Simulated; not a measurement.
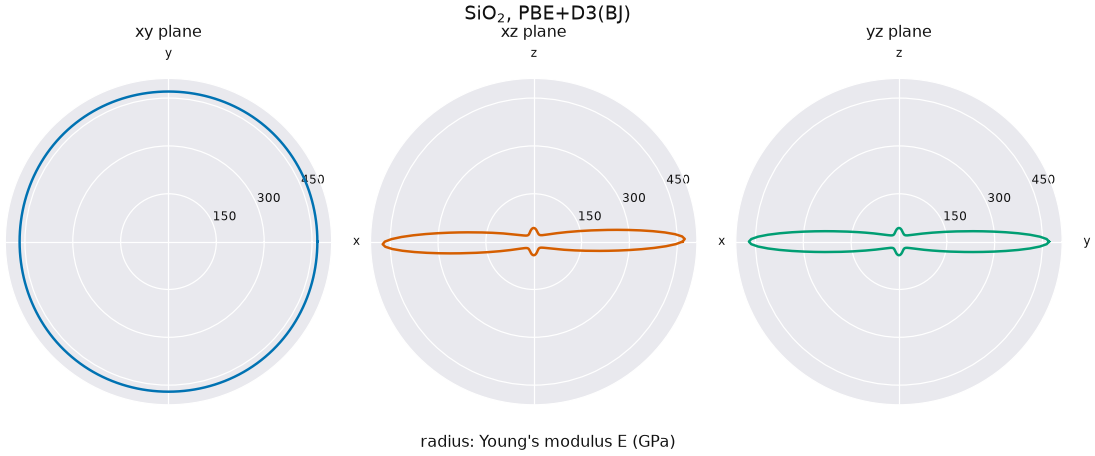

Figure. Young's modulus as a function of direction in the xy, xz and yz planes for SiO₂, space group R-3m (No. 166) (cell built by us, not taken from a database).

Over all directions E runs from 27 to 474 GPa, a ratio of 18, a strong anisotropy. E is 467 GPa along x, 471 GPa along y and 43 GPa along z, and 34 GPa along the body diagonal x + y + z. The Hill averages are K = 91 GPa and G = 61 GPa, Poisson's ratio 0.23; K/G = 1.50.

Method: elastic stress-strain coefficients at zero temperature from small strains of the given cell, Voigt order xx yy zz yz xz xy, Cartesian axes of the cell vectors; plane waves with PAW datasets, Γ-centred k mesh. Level: PBE with D3(BJ), no spin polarisation.

wave cutoff 420 eV; k mesh 12×12×6; occupations fixed; ions relaxed; strain amplitude 0.002.

Starting cell:
```yaml
crystal:
  lattice:
    - [2.32730, -1.34368, 0.01224]
    - [2.32730, 1.34368, 0.01224]
    - [-1.57674, 0.00000, 4.56639]
  atoms:
    - { symbol: Si, position: [0.50000, 0.50000, 0.00000] }
    - { symbol: O, position: [0.23338, 0.23338, 0.19999] }
    - { symbol: O, position: [0.76662, 0.76662, 0.80001] }
```

Time and hardware: the PBE+D3(BJ) elastic-constant run behind this (3 atoms in its input) took 2.3 min (wall time) on one thread of Intel Xeon 6975P-C (Granite Rapids), with a peak memory of 0.47 GiB. Command: `dft run input.yaml --threads 1 --pin off --max-ram 2560MiB --backend cpu --events-out ev --progress --plain --runs-dir out`. The host was shared with other jobs. The program was a development build.
